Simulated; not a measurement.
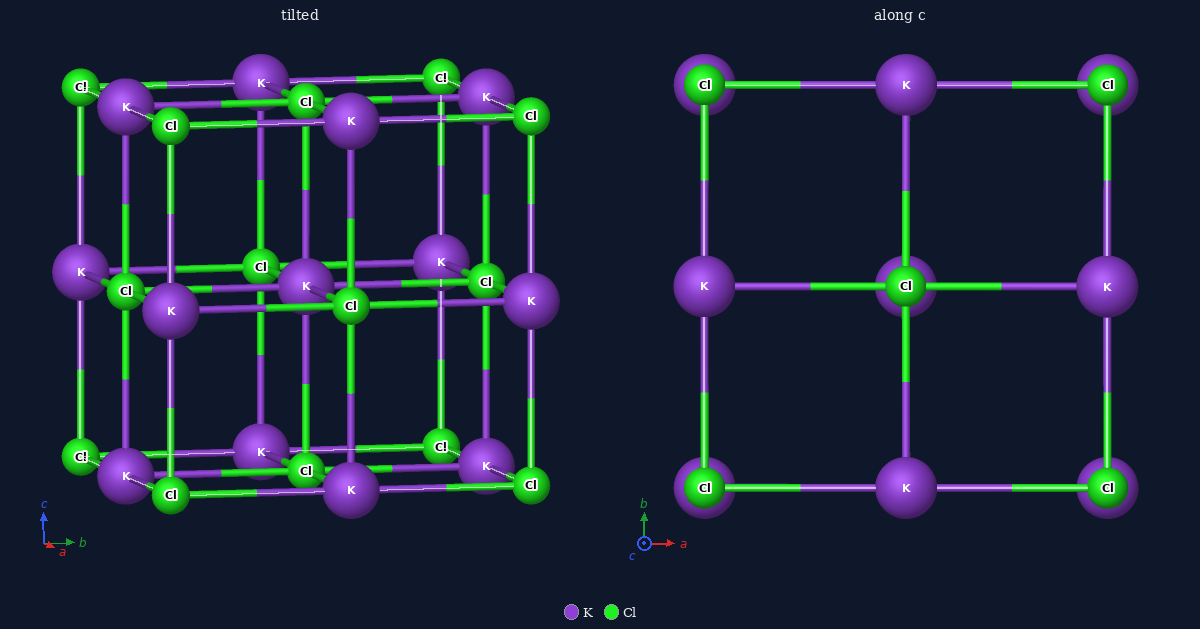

Drawn in the ball-and-stick manner and seen slightly off an axis and along the c axis. The frame is the drawn cell (a repeat of the simulation cell); atoms at its boundary are shown with their periodic copies. Cell: a = 6.29 Å, b = 6.29 Å, c = 6.29 Å, α = 89.97°, β = 90.01°, γ = 90.01°.

Starting structure: a generated cell, made by putting these elements into a known structure type (the compound may or may not exist in this form), with the atoms shaken. A relaxation with DFT, PAW plane waves, r2SCAN gave the geometry drawn.

Question: Characterise what is shown.

Answer: The solid is KCl. Within 0.01 Å the space group is Fm-3m (No. 225), face-centred cubic: rock salt (NaCl type). The cell has 8 atoms, namely 4 K, 4 Cl. The K atoms are each bonded to six Cl in an octahedral arrangement at about 3.1 Å. Cl bonds to six K in an octahedral arrangement at about 3.1 Å. The bonds build a three-dimensional framework.

Computational set-up: DFT, PAW plane waves, r2SCAN, 500 eV cutoff, k-points about 0.34 Å⁻¹ apart, Fermi-Dirac smearing of 0.1 eV, no spin polarisation.

Question: What is the electronic character?

Answer: An insulator at this level, with a gap of 6.10 eV on the k-mesh.

Question: What are the atomic charges by Bader's partition?

Answer: K +0.85 e; Cl -0.85 e.

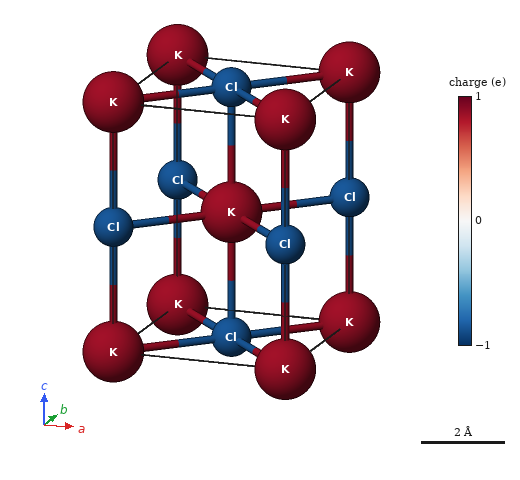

The atoms coloured by those charges. The run's cell of 4 atoms is drawn, so axes and origin can differ from the first picture.

Question: Can this geometry be taken as optimised?

Answer: Yes. All forces vanish to within 0.01 eV/Å. The pressure is 0.0 GPa, close to zero.

Timing: the run behind this (4 atoms in its input) took 77 s (wall time) on 2 threads of Arm Neoverse V1, with a peak memory of 0.61 GiB. The command was `dft run input.yaml --threads 2 --pin off --max-ram 2560MiB --backend cpu --events-out ev --progress --plain --runs-dir out`. The host was shared, so the time is rough. The program was a development build.
